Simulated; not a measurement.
System: Al20F (slab).

```
CELL_PARAMETERS angstrom
8.10000 0.00000 0.00000
0.00000 5.72757 0.00000
0.00000 0.00000 17.72756
ATOMIC_POSITIONS crystal
Al 0.00000 0.00000 0.05641
Al 0.50000 0.00000 0.05641
Al 0.00000 0.50000 0.05641
Al 0.50000 0.50000 0.05641
Al 0.25000 0.25000 0.13718
Al 0.75000 0.25000 0.13718
Al 0.25000 0.75000 0.13718
Al 0.75000 0.75000 0.13718
Al 0.00002 0.00003 0.21297
Al 0.49993 0.99999 0.21488
Al 0.99999 0.50002 0.21579
Al 0.49995 0.50002 0.21554
Al 0.24767 0.25292 0.29848
Al 0.75223 0.25284 0.29843
Al 0.24763 0.74718 0.29848
Al 0.75226 0.74720 0.29842
Al 0.99996 0.00006 0.36593
Al 0.49998 0.00001 0.36974
Al 0.99982 0.50001 0.38016
Al 0.50003 0.50007 0.37159
F 0.99875 0.50044 0.47543
```

Computed without spin polarisation.

Computed with an electronic-structure code, DFT PBE, scalar-relativistic, plane waves, PAW.

Question: Predict the valence pseudo-density and electron localisation function between the atoms.

Answer: Al–F (1.69 Å): ρ at the midpoint is about 0.82 e/Å³; the ELF peaks at about 0.80 in the valence shell of F, 0.7 Å from its nucleus, and is about 0.75 at the midpoint.

Question: Does the calculation make it a metal, or give it a gap?

Answer: It has no gap at the Fermi level in this calculation.

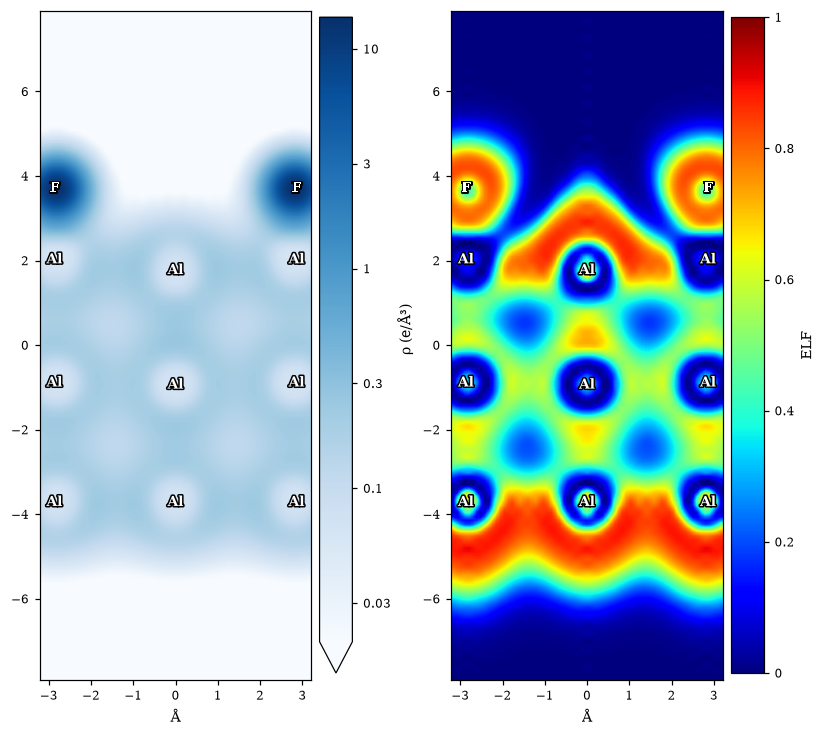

Computed valence pseudo-density and electron localisation function on the (100) plane of the calculation cell, a cut from vacuum to vacuum, in this order. 

In a PAW calculation such maps are meaningful between the atoms, not at the nuclei.

The PBE relaxation behind this (21 atoms in its input) took 3.2 min (wall time) on 2 threads of Intel Xeon Platinum 8488C (Sapphire Rapids), with a peak memory of 1.1 GiB. Launch command: `dft run input.yaml --threads 2 --pin off --max-ram 5120MiB --backend cpu --events-out ev --progress --plain --runs-dir out`. The host was shared, and the program was a development build.
